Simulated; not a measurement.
**Si on Ti(0001): change of the work function**

How does Si on the fcc site change the work function of Ti(0001) as the layer fills?

Program: an electronic-structure code. Level of theory: plane-wave DFT, PBE, built-in PAW, in the first sound run; inputs show where later runs differ. Results are calculated unless marked as measured.

**1. Starting point**

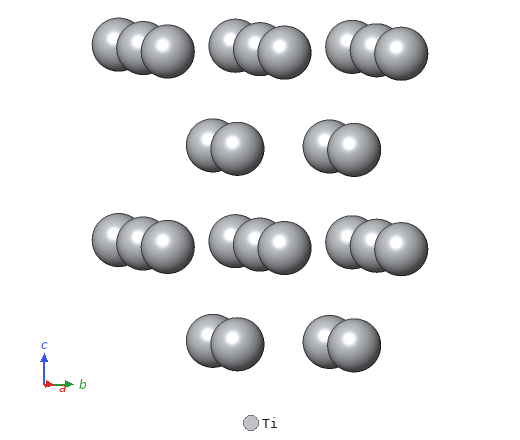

The cell as given, from the side, with the c axis up (titanium light grey). 2×2×1 cells are drawn. Some periodic images of atoms are drawn too.

The cell holds 4 atoms: 4 Ti. Its edges and angles: a = 2.950 Å, b = 2.950 Å, c = 25.027 Å, α = 90.0°, β = 90.0°, γ = 60.0°. Vacuum lies along c.

**2. The clean slab**

The bare slab comes first, as the zero from which every change is counted. The two lowest layers are held at bulk places and the upper ones relax. The dipole correction removes the false field that a one-sided slab makes across the periodic vacuum, so each face gets a flat vacuum level of its own.

Contents of input.yaml:

```yaml
crystal:
  lattice:
    - [2.95, 0.0, 0.0]
    - [1.475, 2.5547749412, 0.0]
    - [0.0, 0.0, 25.0269]
  atoms:
    - { symbol: Ti, position: [0.6666666667, 0.6666666667, 0.3596130564] }
    - { symbol: Ti, position: [0.0, 0.0, 0.4532043521] }
    - { symbol: Ti, position: [0.6666666667, 0.6666666667, 0.5467956479] }
    - { symbol: Ti, position: [0.0, 0.0, 0.6403869436] }
kpoints:
  mp_grid: { grid: [12, 12, 1] }
hamiltonian:
  xc: pbe
scf:
  occupations: { method: fermi_dirac, width: 0.1 }
  convergence: { dr2_threshold: 1.0e-08 }
efield:
  axis: 3
  dipole_correction: true
  ramp_position: 0.97
  ramp_width: 0.06
relax:
  f_tol: 0.02
  max_steps: 60
  constraints: [{ sites: [0, 1] }]
output:
  write_potential: true
  write_density: true
  volumetric_format: npy
```

Run with:

```console
$ dft run input.yaml --threads 4 --pin off --max-ram 12288MiB --backend cpu --events-out ev --progress --plain --runs-dir out
```

Numbers of over 12 decimals in the logs are rounded to 6 here.

What it wrote:

```text
Engine: dft, aarch64-unknown-linux-gnu
Pseudopotentials: kind: paw
Pseudopotential: Ti, paw, valence charge 12, recommended cutoff 420 eV (normal), Ti.paw
Functional definition: PBE
  parameter kappa = 0.804
  parameter beta = 0.066725
  exchange = pbe_x(kappa = kappa, mu = beta*pi^2/3)
  correlation = pbe_c(beta = beta)
Crystal: 4 atoms, lattice volume = 188.617 Å³
Basis set: ecut = 420 eV, 3611 PW (Γ), exchange–correlation on 40×40×360 points (8 copies of the dense FFT grid, shifted against one another)
Bands: 29, of which v1, the nominal top of the filled ones, is band 24 counted from 1 (23 counted from 0)
Symmetry: 6 space group operations
k-points: 19 of 144 (time reversal used)
Non-local potential: Ti, projectors of the file, l = 0: 3, l = 1: 2, l = 2: 3, l = 3: 1
PAW form: soft (Blöchl's): semilocal exchange-correlation on the pseudo side does not see the compensation charge
PAW one-centre angular grid: Ti, 590 points (default); XC on 64 Gauss nodes
Initial density: superposition of atomic densities (neutral atoms: chi_scale 0, normalization atom), corrected by the library's trained network
Initial wavefunctions: pseudopotential atomic-orbital guess
Functional: x = pbe(κ = 0.804, μ = 0.219515), c = pbe(β = 0.066725)
SCF iter   1: F=—  HF=-9996.827743 eV  |F-HF|=—  |Δ(HF+E_count)|=         —  Δρ=6.22e-3  dr2=3.89e-1  ethr=1.77e-3  p=0.000 e·Å  D=5.72e-14 V/Å  ΔV_dip=-0.00 eV  dr2_dipole=9.47e-6  V_vac-E_F(+/−)=4.09/4.09 eV  ⟨swp⟩=7.0  Hψ=5629  notcnv=0
efield: sawtooth ramp at fractional position 0.9700 (set: `efield.ramp_position`, or a place that a band, a saddle search or an elastic batch's reference lends), width 0.0600; the density the first Hamiltonian is built on has a dipole p = 0.000 e·Å; the dipole correction subtracts the counter field D = 5.72e-14 V/Å, which shifts the + side's vacuum level by -0.00 eV against the − side's; the planar-averaged density in the ramp window peaks in size at 3.0e-5 e/Å³
automatic band count: the SCF goes on with 34 bands, as 29 were too few: the levels above may hold too much charge
preconditioner: auto → LDOS  [metal: Δε(μ)=0.033 eV  Ē_g=2.762 eV  σ=0.100 eV  W_gap=0.08  n_scr=16 (ndim 8)  ℏωp=10.8 eV  f_vac=0.550  D(μ)=8.41/eV (n_scr^D=88)  β→1.0]
SCF iter   2: F=—  HF=-9996.820566 eV  |F-HF|=—  |Δ(HF+E_count)|=   7.18e-3  Δρ=2.07e-3  dr2=1.66e-2  ethr=8.11e-4  p=-0.000 e·Å  D=-3.83e-5 V/Å  ΔV_dip=0.00 eV  dr2_dipole=2.48e-6  V_vac-E_F(+/−)=4.36/4.36 eV  ⟨swp⟩=1.9  Hψ=850  notcnv=0
SCF iter   3: F=—  HF=-9996.820324 eV  |F-HF|=—  |Δ(HF+E_count)|=   2.43e-4  Δρ=7.15e-4  dr2=2.59e-3  ethr=3.45e-5  p=-0.000 e·Å  D=-4.47e-5 V/Å  ΔV_dip=0.00 eV  dr2_dipole=9.85e-8  V_vac-E_F(+/−)=4.36/4.36 eV  ⟨swp⟩=2.1  Hψ=828  notcnv=0
SCF iter   4: F=—  HF=-9996.820197 eV  |F-HF|=—  |Δ(HF+E_count)|=   1.27e-4  Δρ=1.83e-4  dr2=7.43e-5  ethr=5.40e-6  p=-0.000 e·Å  D=-7.22e-6 V/Å  ΔV_dip=0.00 eV  dr2_dipole=6.13e-7  V_vac-E_F(+/−)=4.39/4.39 eV  ⟨swp⟩=2.0  Hψ=788  notcnv=0
SCF iter   5: F=—  HF=-9996.820294 eV  |F-HF|=—  |Δ(HF+E_count)|=   9.74e-5  Δρ=1.05e-4  dr2=4.27e-5  ethr=1.55e-7  p=-0.000 e·Å  D=-6.02e-6 V/Å  ΔV_dip=0.00 eV  dr2_dipole=2.14e-9  V_vac-E_F(+/−)=4.40/4.40 eV  ⟨swp⟩=3.4  Hψ=1271  notcnv=0
SCF iter   6: F=—  HF=-9996.820299 eV  |F-HF|=—  |Δ(HF+E_count)|=   5.17e-6  Δρ=3.45e-5  dr2=6.91e-6  ethr=8.90e-8  p=0.000 e·Å  D=5.34e-6 V/Å  ΔV_dip=-0.00 eV  dr2_dipole=4.49e-12  V_vac-E_F(+/−)=4.41/4.41 eV  ⟨swp⟩=2.2  Hψ=859  notcnv=0
SCF iter   7: F=—  HF=-9996.820326 eV  |F-HF|=—  |Δ(HF+E_count)|=   2.63e-5  Δρ=9.73e-6  dr2=2.31e-7  ethr=1.44e-8  p=0.000 e·Å  D=4.34e-6 V/Å  ΔV_dip=-0.00 eV  dr2_dipole=2.61e-10  V_vac-E_F(+/−)=4.41/4.41 eV  ⟨swp⟩=1.5  Hψ=670  notcnv=0
SCF iter   8: F=—  HF=-9996.820326 eV  |F-HF|=—  |Δ(HF+E_count)|=   3.11e-7  Δρ=4.96e-6  dr2=7.05e-8  ethr=4.82e-10  p=0.000 e·Å  D=3.41e-6 V/Å  ΔV_dip=-0.00 eV  dr2_dipole=1.15e-11  V_vac-E_F(+/−)=4.41/4.41 eV  ⟨swp⟩=3.0  Hψ=1249  notcnv=0
SCF iter   9: F=-9996.820326 eV  HF=-9996.820326 eV  |F-HF|=4.66e-9  |Δ(HF+E_count)|=   1.10e-8  Δρ=1.31e-6  dr2=3.16e-9  ethr=2.08e-11  p=0.000 e·Å  D=1.86e-6 V/Å  ΔV_dip=-0.00 eV  dr2_dipole=2.64e-11  V_vac-E_F(+/−)=4.41/4.41 eV  ⟨swp⟩=7.9  Hψ=4145  notcnv=0
SCF 1 converged in 9 iterations: F = -9996.820326 eV  dr2 = 3.16e-9
  greatest PAW one-centre occupation: 0.999 electrons in one spin orbital (limit 2), on the Ti atom at site 2 (counted from 0), in its partial waves of l = 0
relax step   1: F+E_penalty+E_count = -9996.82032589 eV  Δ(F+E_penalty+E_count) = +0.000e0 eV  max|allowed force component| = 6.136e-1 eV/Å  Δτ_max = 0.0000 Å  (9 SCF iters, accepted)
Bands: 34, of which v1, the nominal top of the filled ones, is band 24 counted from 1 (23 counted from 0)
Initial density: handed on by an earlier stage of this run
Initial wavefunctions: those handed on with the density
SCF iter   1: F=—  HF=-9997.020719 eV  |F-HF|=—  |Δ(HF+E_count)|=         —  Δρ=1.54e-2  dr2=3.23e0  ethr=3.10e-3  p=0.000 e·Å  D=6.90e-7 V/Å  ΔV_dip=-0.00 eV  dr2_dipole=2.03e-1  V_vac-E_F(+/−)=4.45/4.45 eV  ⟨swp⟩=4.8  Hψ=1854  notcnv=0
efield: sawtooth ramp at fractional position 0.9700 (set: `efield.ramp_position`, or a place that a band, a saddle search or an elastic batch's reference lends), width 0.0600; the density the first Hamiltonian is built on has a dipole p = 0.000 e·Å; the dipole correction subtracts the counter field D = 6.90e-7 V/Å, which shifts the + side's vacuum level by -0.00 eV against the − side's; the planar-averaged density in the ramp window peaks in size at 8.7e-6 e/Å³
preconditioner: auto → LDOS  [metal: Δε(μ)=0.006 eV  Ē_g=2.864 eV  σ=0.100 eV  W_gap=0.02  n_scr=16 (ndim 8)  ℏωp=10.8 eV  f_vac=0.560  D(μ)=7.32/eV (n_scr^D=62)  β→1.0]
SCF iter   2: F=—  HF=-9996.896701 eV  |F-HF|=—  |Δ(HF+E_count)|=   1.24e-1  Δρ=7.26e-3  dr2=5.18e-1  ethr=3.10e-3  p=0.018 e·Å  D=1.74e-2 V/Å  ΔV_dip=-0.44 eV  dr2_dipole=8.81e-2  V_vac-E_F(+/−)=4.00/4.43 eV  ⟨swp⟩=2.1  Hψ=1128  notcnv=0
SCF iter   3: F=—  HF=-9996.864918 eV  |F-HF|=—  |Δ(HF+E_count)|=   3.18e-2  Δρ=2.42e-3  dr2=6.44e-2  ethr=1.08e-3  p=0.007 e·Å  D=6.93e-3 V/Å  ΔV_dip=-0.17 eV  dr2_dipole=1.04e-2  V_vac-E_F(+/−)=4.26/4.43 eV  ⟨swp⟩=2.1  Hψ=988  notcnv=0
SCF iter   4: F=—  HF=-9996.859779 eV  |F-HF|=—  |Δ(HF+E_count)|=   5.14e-3  Δρ=9.85e-4  dr2=8.07e-3  ethr=1.34e-4  p=0.007 e·Å  D=6.69e-3 V/Å  ΔV_dip=-0.17 eV  dr2_dipole=2.47e-3  V_vac-E_F(+/−)=4.26/4.43 eV  ⟨swp⟩=2.1  Hψ=974  notcnv=0
SCF iter   5: F=—  HF=-9996.859571 eV  |F-HF|=—  |Δ(HF+E_count)|=   2.08e-4  Δρ=1.72e-4  dr2=9.56e-5  ethr=1.68e-5  p=0.006 e·Å  D=5.68e-3 V/Å  ΔV_dip=-0.14 eV  dr2_dipole=1.68e-5  V_vac-E_F(+/−)=4.29/4.43 eV  ⟨swp⟩=1.9  Hψ=759  notcnv=0
SCF iter   6: F=—  HF=-9996.859598 eV  |F-HF|=—  |Δ(HF+E_count)|=   2.75e-5  Δρ=9.00e-5  dr2=6.59e-5  ethr=1.99e-7  p=0.005 e·Å  D=5.13e-3 V/Å  ΔV_dip=-0.13 eV  dr2_dipole=5.10e-6  V_vac-E_F(+/−)=4.30/4.43 eV  ⟨swp⟩=2.3  Hψ=888  notcnv=0
SCF iter   7: F=—  HF=-9996.859606 eV  |F-HF|=—  |Δ(HF+E_count)|=   8.13e-6  Δρ=5.04e-5  dr2=8.15e-6  ethr=1.37e-7  p=0.005 e·Å  D=4.68e-3 V/Å  ΔV_dip=-0.12 eV  dr2_dipole=1.85e-6  V_vac-E_F(+/−)=4.31/4.43 eV  ⟨swp⟩=1.7  Hψ=678  notcnv=0
SCF iter   8: F=—  HF=-9996.859637 eV  |F-HF|=—  |Δ(HF+E_count)|=   3.11e-5  Δρ=1.65e-5  dr2=1.25e-6  ethr=1.70e-8  p=0.005 e·Å  D=4.37e-3 V/Å  ΔV_dip=-0.11 eV  dr2_dipole=3.61e-8  V_vac-E_F(+/−)=4.32/4.43 eV  ⟨swp⟩=2.5  Hψ=1020  notcnv=0
SCF iter   9: F=—  HF=-9996.859637 eV  |F-HF|=—  |Δ(HF+E_count)|=   1.30e-7  Δρ=6.35e-6  dr2=1.45e-7  ethr=2.60e-9  p=0.004 e·Å  D=4.27e-3 V/Å  ΔV_dip=-0.11 eV  dr2_dipole=6.59e-9  V_vac-E_F(+/−)=4.32/4.43 eV  ⟨swp⟩=2.1  Hψ=814  notcnv=0
SCF iter  10: F=—  HF=-9996.859637 eV  |F-HF|=—  |Δ(HF+E_count)|=   2.23e-8  Δρ=1.77e-6  dr2=1.75e-8  ethr=3.01e-10  p=0.004 e·Å  D=4.25e-3 V/Å  ΔV_dip=-0.11 eV  dr2_dipole=1.63e-9  V_vac-E_F(+/−)=4.32/4.43 eV  ⟨swp⟩=2.6  Hψ=940  notcnv=0
SCF iter  11: F=-9996.859637 eV  HF=-9996.859637 eV  |F-HF|=8.57e-10  |Δ(HF+E_count)|=   7.38e-9  Δρ=6.03e-7  dr2=2.44e-9  ethr=2.08e-11  p=0.004 e·Å  D=4.24e-3 V/Å  ΔV_dip=-0.11 eV  dr2_dipole=4.98e-10  V_vac-E_F(+/−)=4.32/4.43 eV  ⟨swp⟩=9.3  Hψ=3722  notcnv=0
SCF 2 converged in 11 iterations: F = -9996.859637 eV  dr2 = 2.44e-9
  greatest PAW one-centre occupation: 0.999 electrons in one spin orbital (limit 2), on the Ti atom at site 1 (counted from 0), in its partial waves of l = 0
relax step   2: F+E_penalty+E_count = -9996.85963747 eV  Δ(F+E_penalty+E_count) = -3.931e-2 eV  max|allowed force component| = 4.318e-1 eV/Å  Δτ_max = 0.1956 Å  (11 SCF iters, accepted)
iter 1 solved again at ethr=1.59e-3 eV; its pass at ethr=3.10e-3 eV (dr2=7.66e-1 eV) is discarded
SCF iter   1: F=—  HF=-9996.908496 eV  |F-HF|=—  |Δ(HF+E_count)|=         —  Δρ=7.69e-3  dr2=8.62e-1  ethr=1.59e-3  p=0.004 e·Å  D=4.24e-3 V/Å  ΔV_dip=-0.11 eV  dr2_dipole=4.10e-2  V_vac-E_F(+/−)=4.31/4.42 eV  ⟨swp⟩=1.0  Hψ=2302  notcnv=0
efield: sawtooth ramp at fractional position 0.9700 (set: `efield.ramp_position`, or a place that a band, a saddle search or an elastic batch's reference lends), width 0.0600; the density the first Hamiltonian is built on has a dipole p = 0.004 e·Å; the dipole correction subtracts the counter field D = 4.24e-3 V/Å, which shifts the + side's vacuum level by -0.11 eV against the − side's; the planar-averaged density in the ramp window peaks in size at 7.3e-6 e/Å³
preconditioner: auto → LDOS  [metal: Δε(μ)=0.012 eV  Ē_g=2.791 eV  σ=0.100 eV  W_gap=0.03  n_scr=16 (ndim 8)  ℏωp=10.8 eV  f_vac=0.555  D(μ)=7.84/eV (n_scr^D=74)  β→1.0]
SCF iter   2: F=—  HF=-9996.881424 eV  |F-HF|=—  |Δ(HF+E_count)|=   2.71e-2  Δρ=3.90e-3  dr2=1.36e-1  ethr=1.59e-3  p=-0.001 e·Å  D=-1.03e-3 V/Å  ΔV_dip=0.03 eV  dr2_dipole=2.98e-5  V_vac-E_F(+/−)=4.46/4.44 eV  ⟨swp⟩=2.1  Hψ=803  notcnv=0
SCF iter   3: F=—  HF=-9996.876836 eV  |F-HF|=—  |Δ(HF+E_count)|=   4.59e-3  Δρ=1.02e-3  dr2=7.96e-3  ethr=2.84e-4  p=0.001 e·Å  D=1.33e-3 V/Å  ΔV_dip=-0.03 eV  dr2_dipole=4.47e-4  V_vac-E_F(+/−)=4.39/4.43 eV  ⟨swp⟩=2.0  Hψ=893  notcnv=0
SCF iter   4: F=—  HF=-9996.876294 eV  |F-HF|=—  |Δ(HF+E_count)|=   5.42e-4  Δρ=2.15e-4  dr2=1.88e-4  ethr=1.66e-5  p=0.001 e·Å  D=1.32e-3 V/Å  ΔV_dip=-0.03 eV  dr2_dipole=4.33e-5  V_vac-E_F(+/−)=4.39/4.43 eV  ⟨swp⟩=2.0  Hψ=779  notcnv=0
SCF iter   5: F=—  HF=-9996.876314 eV  |F-HF|=—  |Δ(HF+E_count)|=   2.03e-5  Δρ=8.59e-5  dr2=4.19e-5  ethr=3.92e-7  p=0.002 e·Å  D=1.54e-3 V/Å  ΔV_dip=-0.04 eV  dr2_dipole=6.00e-6  V_vac-E_F(+/−)=4.39/4.42 eV  ⟨swp⟩=2.3  Hψ=962  notcnv=0
SCF iter   6: F=—  HF=-9996.876353 eV  |F-HF|=—  |Δ(HF+E_count)|=   3.85e-5  Δρ=3.19e-5  dr2=6.27e-6  ethr=8.73e-8  p=0.002 e·Å  D=1.75e-3 V/Å  ΔV_dip=-0.04 eV  dr2_dipole=2.46e-7  V_vac-E_F(+/−)=4.38/4.42 eV  ⟨swp⟩=2.0  Hψ=789  notcnv=0
SCF iter   7: F=—  HF=-9996.876383 eV  |F-HF|=—  |Δ(HF+E_count)|=   3.04e-5  Δρ=1.32e-5  dr2=9.85e-7  ethr=1.31e-8  p=0.002 e·Å  D=1.88e-3 V/Å  ΔV_dip=-0.05 eV  dr2_dipole=1.33e-7  V_vac-E_F(+/−)=4.38/4.42 eV  ⟨swp⟩=2.1  Hψ=797  notcnv=0
SCF iter   8: F=—  HF=-9996.876384 eV  |F-HF|=—  |Δ(HF+E_count)|=   1.86e-7  Δρ=5.15e-6  dr2=2.26e-7  ethr=2.05e-9  p=0.002 e·Å  D=1.96e-3 V/Å  ΔV_dip=-0.05 eV  dr2_dipole=1.79e-8  V_vac-E_F(+/−)=4.37/4.42 eV  ⟨swp⟩=2.1  Hψ=829  notcnv=0
SCF iter   9: F=-9996.876384 eV  HF=-9996.876384 eV  |F-HF|=5.95e-9  |Δ(HF+E_count)|=   1.34e-8  Δρ=1.63e-6  dr2=7.68e-9  ethr=2.08e-11  p=0.002 e·Å  D=1.99e-3 V/Å  ΔV_dip=-0.05 eV  dr2_dipole=3.83e-10  V_vac-E_F(+/−)=4.37/4.42 eV  ⟨swp⟩=8.6  Hψ=4536  notcnv=0
SCF 3 converged in 9 iterations: F = -9996.876384 eV  dr2 = 7.68e-9
relax step   3: F+E_penalty+E_count = -9996.87638356 eV  Δ(F+E_penalty+E_count) = -1.675e-2 eV  max|allowed force component| = 1.190e-2 eV/Å  Δτ_max = 0.0899 Å  (9 SCF iters, accepted)
NSCF: frozen V_eff on 19 k-points
the band table was solved once a step of the walk had ended and its energy, with any forces and stress, was formed, with the checks that follow a solve (2893 applications of the Hamiltonian). They found nothing against the state; the energy, forces and stress were not computed again (output.eigenvalues in the input reference)
WARN: The input density's exchange-correlation potential varies sharply where the density is thin. Do not read a vacuum level from v_tot or v_xc, or from such a field of the output density. On a cell that repeats whose density bears no net charge and no dipole along the vacuum's axis use v_es (v_loc + v_h of the components); under efield.dipole_correction with no amplitude use v_es + v_field, which holds any external [...]
SCF converged after 9 iterations
Free energy (F): -9996.876384 eV
Harris-Foulkes:  -9996.876384 eV  (|F-HF|=5.95e-9)
Internal energy: -9996.623465 eV  (E = F + TS)
E sigma→0 (E₀):  -9996.749924 eV
Entropy (-TS):   -0.252919 eV (-63.230 meV/atom)
Fermi energy:    2.290332 eV
Dipole field:    D = 0.002018 V/Å  (p = 0.002104 e·Å, saw-weighted, corrected)
Work function:   Φ+ = 4.3729 eV   Φ− = 4.4234 eV
Levels:          The Fermi level and band energies are counted from a zero that moves with the ramp; work functions are not
--- Per-component energies (eV) ---
  E_band       = -1160.708086
  E_kinetic    = 1085.706683
  E_local      = -50168.131695  (includes V_loc(G=0)·N_el)
  E_nonlocal   = 34.277157
  E_hartree    = 24527.751569
  E_xc         = -386.964372
  E_vxc        = -483.802244  (∫ρ·V_xc dr)
  E_paw        = -4190.770097  (= ΣΔE_a)
  E_vpaw       = -684.249600  (= ΣTr[D̂ρ^β])
  E_aug_tail   = 0.000492  (compensation charges beyond the density's cutoff)
  E_efield     = 0.000002  (sawtooth field / dipole correction)
  E_vefield    = 0.000915  (∫n·V_field dr)
  E_ewald      = 19101.506797
  E_smearing   = -0.252919  (= −TS)
  E_closure    = -0.000000  (closes the sum)
  Σ components = -9996.876384   (vs F -9996.876384, Δ=0.00e0)
--- Forces (eV/Å), atoms counted from 1 ---
  atom   1  Ti     0.00000000     0.00000000     0.60717096
  atom   2  Ti     0.00000000    -0.00000000    -0.58698495
  atom   3  Ti     0.00000000     0.00000000    -0.00824482
  atom   4  Ti    -0.00000000    -0.00000000    -0.01190260
  max |Σ_I F_I| component: 3.86e-5 eV/Å
--- Band table (eV; the first three rows and the last of 19) ---
  k-point 0: bands = [... 20 lower, 2.0512, 2.2819, 2.7160, 2.7943, 2.9364, 2.9364, 3.0094, 3.0094, ... 6 higher]
  k-point 1: bands = [... 20 lower, 1.9894, 2.2496, 2.5399, 2.6448, 2.8456, 2.9373, 3.0405, 3.0898, ... 6 higher]
  k-point 2: bands = [... 20 lower, 1.7486, 2.0197, 2.1514, 2.4575, 2.5617, 2.7274, 3.0024, 3.2370, ... 6 higher]
  k-point 18: bands = [... 20 lower, 1.1279, 1.5089, 1.5929, 2.2386, 2.2466, 2.3803, 2.4174, 2.5706, ... 6 higher]
--- Relaxed structure (3 steps of the walk, 3 accepted, 0 SCFs on fresh bases) ---
  F+E_penalty+E_count = -9996.87638356 eV   max|allowed force component| = 1.190e-2 eV/Å
  atoms:
    - { symbol: Ti, position: [0.666667, 0.666667, 0.3596130564] }
    - { symbol: Ti, position: [0.0, 0.0, 0.4532043521] }
    - { symbol: Ti, position: [0.666667, 0.666667, 0.549513] }
    - { symbol: Ti, position: [0, 0, 0.636167] }
```

Wall time 10 s (4 threads of Arm Neoverse V1, shared host); peak memory 0.51 GiB; 38 s of CPU time.

The steps of the relaxation:

```tsv
step	energy less that of the first step (eV)	largest force component (eV/Å)
1	0.0000	0.6136
2	-0.0393	0.4318
3	-0.0561	0.0119
```

Forces are held to the 6 operations that the run works with; a distortion that breaks them can't arise in this run.

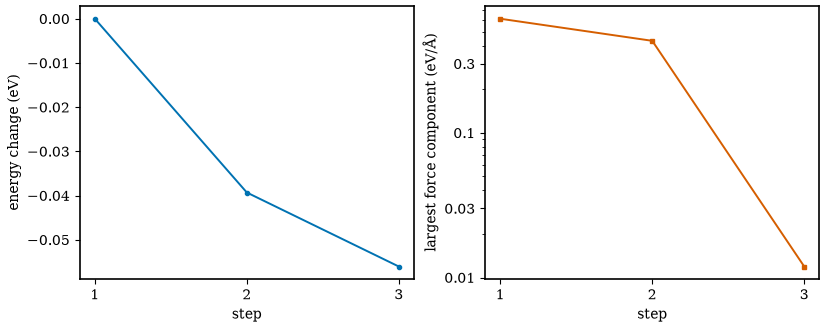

Energy and largest force along the relaxation.

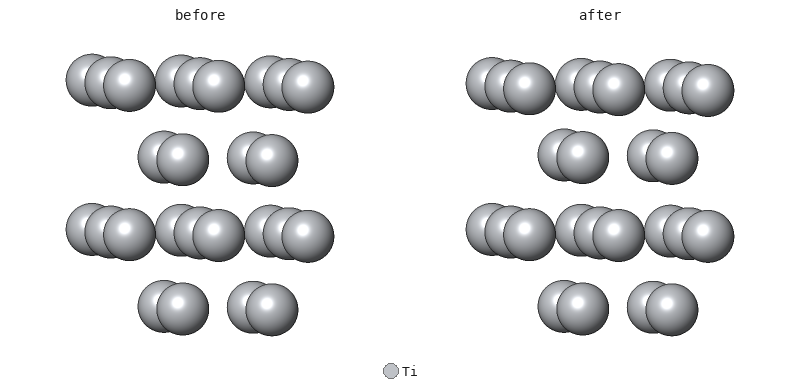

The structure before and after the relaxation, drawn at the same scale.

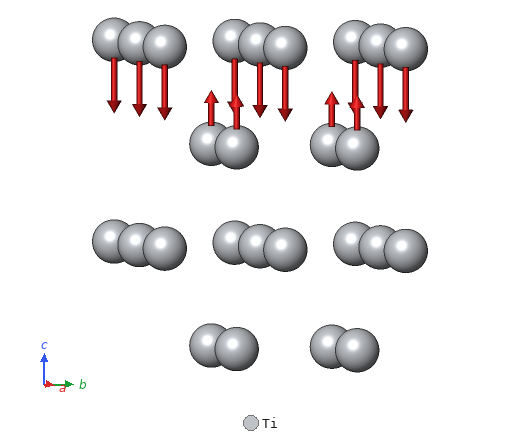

Displacements in the relaxation, exaggerated; the longest in the cell stands for 0.11 Å. 2×2×1 cells are drawn. Some periodic images of atoms are drawn too.

The atoms that moved most (Å):

```tsv
atom	dx	dy	dz	length
Ti4	0.000	0.000	-0.106	0.106
Ti3	0.000	0.000	0.068	0.068
```

Final coordinates:

```cif
data_structure
_symmetry_space_group_name_H-M 'P 1'
_symmetry_Int_Tables_number 1
_cell_length_a 2.9500
_cell_length_b 2.9500
_cell_length_c 25.0269
_cell_angle_alpha 90.000
_cell_angle_beta 90.000
_cell_angle_gamma 60.000
_cell_volume 188.62
loop_
_atom_site_label
_atom_site_type_symbol
_atom_site_fract_x
_atom_site_fract_y
_atom_site_fract_z
_atom_site_occupancy
Ti1 Ti 0.66667 0.66667 0.35961 1
Ti2 Ti 0.00000 0.00000 0.45320 1
Ti3 Ti 0.66667 0.66667 0.54951 1
Ti4 Ti 0.00000 0.00000 0.63617 1
```

This step gave:

| Quantity | Value |
| --- | --- |
| energy at zero smearing | -9996.7499 eV |
| work function, upper face | 4.373 eV |
| work function, lower face | 4.423 eV |
| dipole along the normal | 0.002104 e·Å |
| step between the vacuum levels | -0.05051 eV |

Running mean over 2.342 Å of the planar mean; the ramp of the sawtooth is left out. Table of electron's electrostatic potential energy less the Fermi level by z:

```tsv
z (Å)	electron's electrostatic potential energy less the Fermi level (eV)
4	4.42
6	4.24
8	-3.13
10	-6.59
12	-6.38
14	-6.94
16	-6.81
18	3.07
20	4.36
```

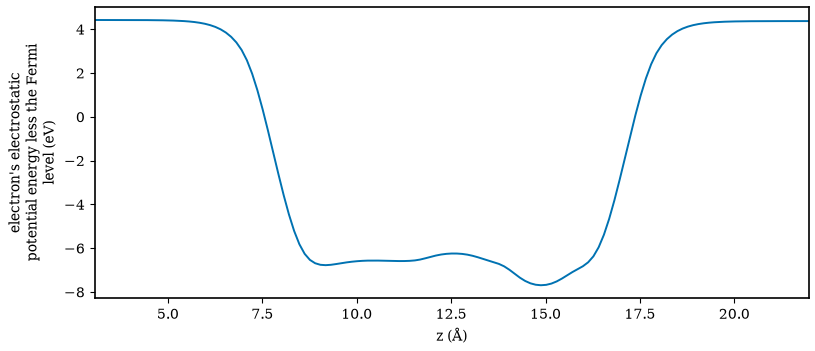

Electron's electrostatic potential energy less the Fermi level against z.

The relaxation took 3 steps and lowered the energy by 0.056 eV; the largest force on the free atoms ends at 0.012 eV/Å.

The work function of the upper face is 4.37 eV.

(Continued in part 2 of 6.)

[Logs are printed without paths, hosts, clocks, repeated set-up lines and the standing remarks that a program may print on its own settings, such as how far it seeks lower states.]

[Hosts, paths, dates, database ids (printed as entryN), source tags and the programs' standing remarks are cut or masked in the printed files.]

[Maps of the electrostatic potential energy from the program leave out the sawtooth potential of an applied field or a dipole correction, so their vacuum need not be flat; planar profiles and work functions include it.]
